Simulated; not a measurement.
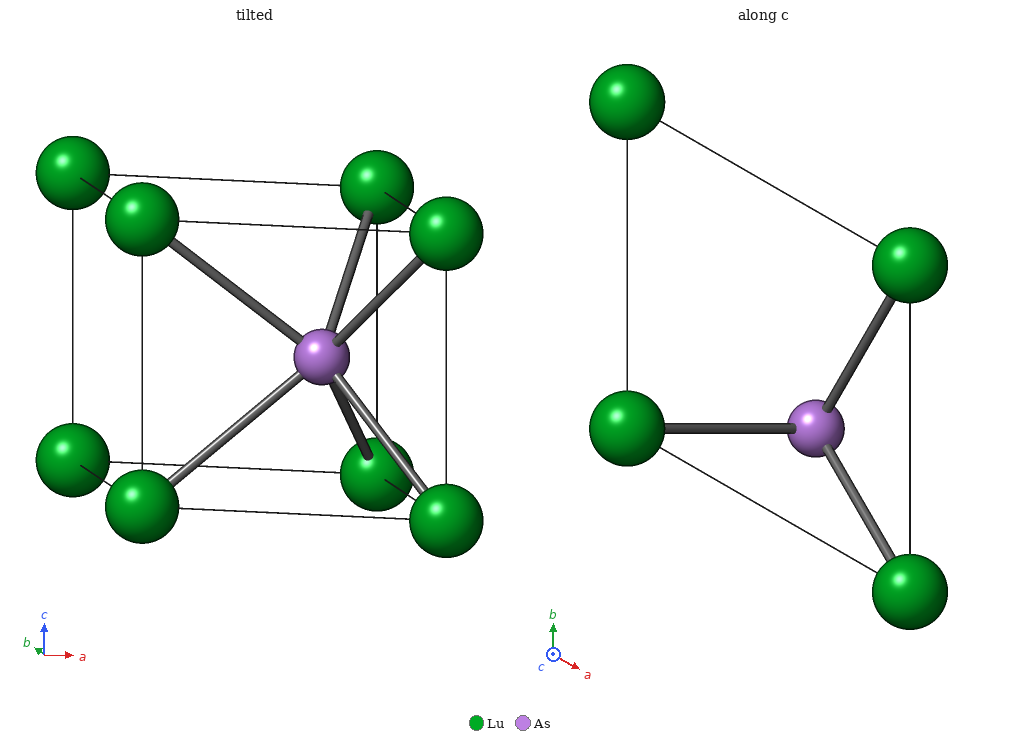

The image is a ball-and-stick drawing of a crystal, viewed slightly off an axis and along the c axis. One conventional unit cell is framed, with atoms on its boundary repeated.

LuAs, tungsten carbide (WC) type, space group P-6m2 (No. 187), a = 3.936 Å, b = 3.936 Å, c = 3.585 Å, α = 90.00°, β = 90.00°, γ = 120.00°. Origin of the cell: a structure type filled with these elements by a generator (whether the compound takes this form wasn't checked). Earlier steps of the study, as a rule a relaxation of our own, may have changed the cell and positions, so they can lie some per cent off the listed ones. It was run through an electronic-structure code as a DFT input.

This one geometry was computed with an electronic-structure code (DFT, plane waves, PAW) at four levels of theory: LDA, PBE with spin-orbit coupling, PBEsol and r2SCAN.

> Which level gives the highest pressure at this volume, and what does that say about its equilibrium volume?

Highest: PBE with spin-orbit coupling (-0.2 GPa), which points to the largest equilibrium volume. Lowest, with the smallest volume: LDA (-5.8 GPa). Levels within 0.5 GPa of each other can't be told apart.

> How does the band gap change with the level of theory?

All levels give a metal.

> Collect the results in a table.

| level | cutoff (eV) | k-mesh of the run's cell | gap (eV) | pressure (GPa) |
| --- | --- | --- | --- | --- |
| LDA | 420 | 10×10×10 | metal | -5.8 |
| PBE with spin-orbit coupling | 420 | 10×10×10 | metal | -0.2 |
| PBEsol | 420 | 10×10×10 | metal | -3.3 |
| r2SCAN | 500 | 10×10×10 | metal | -1.0 |

Gaps are taken on the k-mesh, the band path or extra points of each run.

Wall time of the runs with 2 atoms in the input: LDA single point, 6.1 s; PBEsol single point, 6.5 s; r2SCAN single point, 16 s; PBE single point with spin-orbit coupling, 38 s. They ran on 2 threads of Arm Neoverse V2. Launch command: `dft run input.yaml --threads 2 --pin off --max-ram 2662MiB --backend cpu --events-out ev --progress --plain --runs-dir out`. The times give a sense of scale, and aren't a controlled comparison. The hosts were shared, and the program was a development build.
